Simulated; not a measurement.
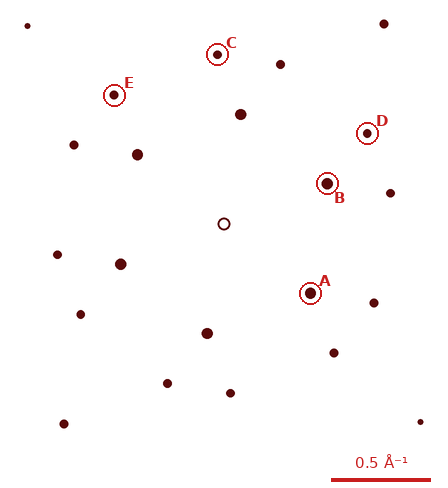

Simulated selected-area electron diffraction pattern (200 kV, kinematic approximation, thin crystal, B = 0.3 Å² for all atoms). The zone axis points towards the electron source and the pattern is seen from the source side.

The sample is Co, space group Pm-3n (No. 223), a = 4.33 Å. Structure: the end point of a relaxation with DFT, PBEsol, plane waves (420 eV) with PAW, scalar-relativistic; the starting structure was generated, so it need not be a known form of this composition.

Spot A is indexed -2 1 1 and spot B -1 -1 2.

**Index the other marked spots.**

C = −(5/3)A + (4/3)B = 2 -3 1 (d = 1.159 Å). D = −(1/3)A + (5/3)B = -1 -2 3 (d = 1.159 Å). E = −(5/3)A + (1/3)B = 3 -2 -1 (d = 1.159 Å).

**Give [uvw].**

The cross product of A and B is parallel to [111]; every spot obeys hu + kv + lw = 0.

**What are the spacings of A and B and the angle between them?**

d(A) = 1.770 Å, d(B) = 1.770 Å, and the angle is 60.0°.

Timing: the PBEsol relaxation behind this (8 atoms in its input) needed 15 s of wall time on 4 threads of Intel Xeon Platinum 8488C (Sapphire Rapids), with a peak memory of 0.58 GiB. The host was shared with other jobs. The program was a development build.
